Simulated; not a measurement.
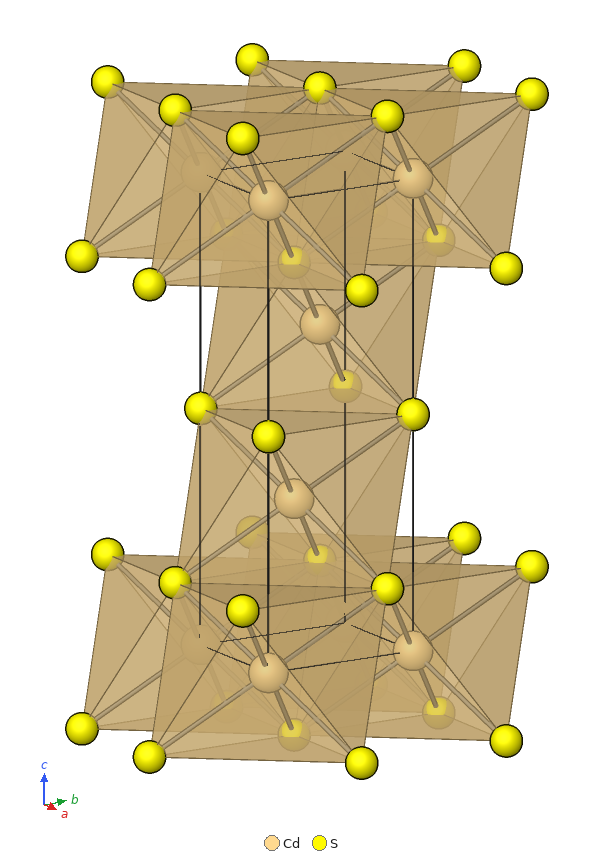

Drawn in the polyhedral manner and seen slightly off an axis. The conventional unit cell is drawn as a box. Some atoms of the next cells are drawn as well.

CdS, space group R-3m (No. 166), a = 4.080 Å, b = 4.080 Å, c = 8.978 Å, α = 90.00°, β = 90.00°, γ = 120.00°. Provenance: a structure type filled with these elements by a generator (whether the compound takes this form wasn't checked). The cell was then strained or its atoms displaced on purpose. It went into a calculation with the program.

This one geometry was computed with an electronic-structure code (DFT, plane waves, PAW) at three levels of theory: HSE06, PBE and r2SCAN. It was relaxed with r2SCAN and then strained.

Q: Which level gives the highest pressure at this volume, and what does that say about its equilibrium volume?

A: Highest: PBE (-2.7 GPa), which points to the largest equilibrium volume. Lowest, with the smallest volume: HSE06 (-4.5 GPa) and r2SCAN (-4.5 GPa). Levels within 0.5 GPa of each other can't be told apart.

Q: How does the band gap change with the level of theory?

A: PBE: a gap of 0.06 eV, indirect; r2SCAN: a gap of 0.52 eV, indirect; HSE06: a gap of 1.01 eV, indirect.

Q: Collect the results in a table.

A:
| level | cutoff (eV) | k-mesh of the run's cell | gap (eV) | pressure (GPa) |
| --- | --- | --- | --- | --- |
| HSE06 | 420 | 6×6×6 | 1.01 | -4.5 |
| PBE | 420 | 8×8×8 | 0.06 | -2.7 |
| r2SCAN | 500 | 8×8×8 | 0.52 | -4.5 |

Gaps are taken on the k-mesh, the band path or extra points of each run.

Wall times with 2 atoms in the input: PBE single point, 1.9 s; r2SCAN single point, 3.6 s; HSE06 single point, 63 s. They ran on 4 threads of Arm Neoverse N1. Launch command: `dft run input.yaml --threads 4 --pin off --max-ram 3686MiB --backend cpu --events-out ev --progress --plain --runs-dir out`. This isn't a like-for-like benchmark. The hosts were shared, and the program was a development build.
